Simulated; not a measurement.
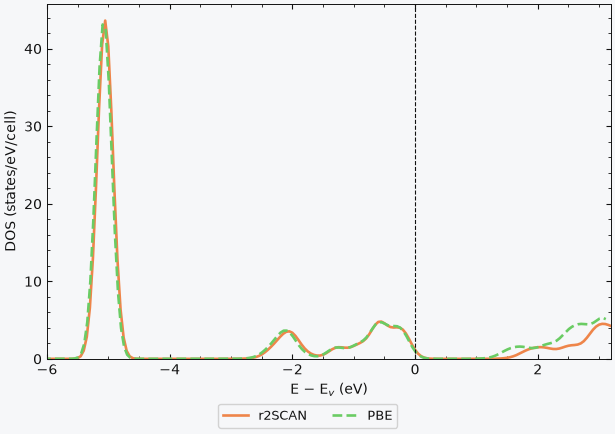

Total densities of states of LuBi, space group I-4m2, 2 atoms in the cell, zincblende type, epitaxial (xy) strain +4.0%, by two methods on the same cell. The curves are built from the levels of the k mesh with Gaussians 0.3 eV wide, which also blur the band edges. Each is counted from its own valence-band top.

**How do the methods compare?**

r2SCAN gives a gap of 1.53 eV and PBE gives a gap of 1.22 eV.

Settings. r2SCAN: DFT, r2SCAN, plane waves, PAW, no spin polarisation, 6×6×6 k mesh, 500 eV cutoff. PBE: DFT, PBE, plane waves, PAW, no spin polarisation, 6×6×6 k mesh, 420 eV cutoff, Fermi-Dirac smearing of 0.02 eV.

Spin-orbit coupling is left out, which matters for Bi and Lu.

Wall time of the runs with 2 atoms in the input: PBE single point, 2.8 s; r2SCAN single point, 6.2 s. They ran on 4 threads (processor not recorded). Each time covers all that its run computed. The program was a development build.
